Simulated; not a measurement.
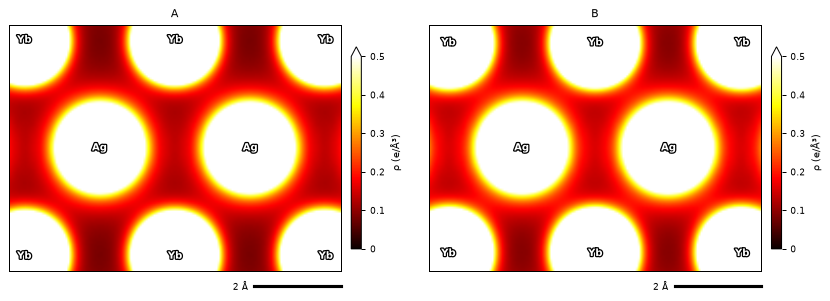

YbAg. The valence electron density of two cells that differ in size, on the (101) plane of each (indices in the axes of the calculation cell), at one length scale and on one colour scale; one has 19.6 and the other 21.2 Å³ an atom.

Computed with an electronic-structure code, DFT PBEsol, scalar-relativistic, plane waves, PAW.

In a PAW calculation such maps are meaningful between the atoms, not at the nuclei.

The larger cell:

```yaml
crystal:
  lattice:
    - [3.48752, -0.04918, -0.04918]
    - [-0.04918, 3.48752, -0.04918]
    - [-0.04918, -0.04918, 3.48752]
  atoms:
    - { symbol: Yb, position: [0.00000, 0.00000, 0.00000] }
    - { symbol: Ag, position: [0.50000, 0.50000, 0.50000] }
```

The smaller cell: a = 3.399 Å, b = 3.399 Å, c = 3.399 Å, α = 91.65°, β = 91.65°, γ = 91.65°.

Question: Which panel shows the smaller cell, and what does the compression change?

Answer: Panel B is the smaller cell, by 7 % in volume. From the larger cell to the smaller, one Yb–Ag contact goes from 3.05 to 2.97 Å, and the density at its midpoint from 0.18 to 0.2 e/Å³; the pressure goes from 5 to 13 GPa.

Time and hardware: of two timed runs behind this (PBEsol single point; inputs of 2 atoms), the shorter took 7.2 s of wall time and the longer 7.4 s, on 2 threads of Arm Neoverse V1. The hosts were shared with other jobs. The program was a development build.
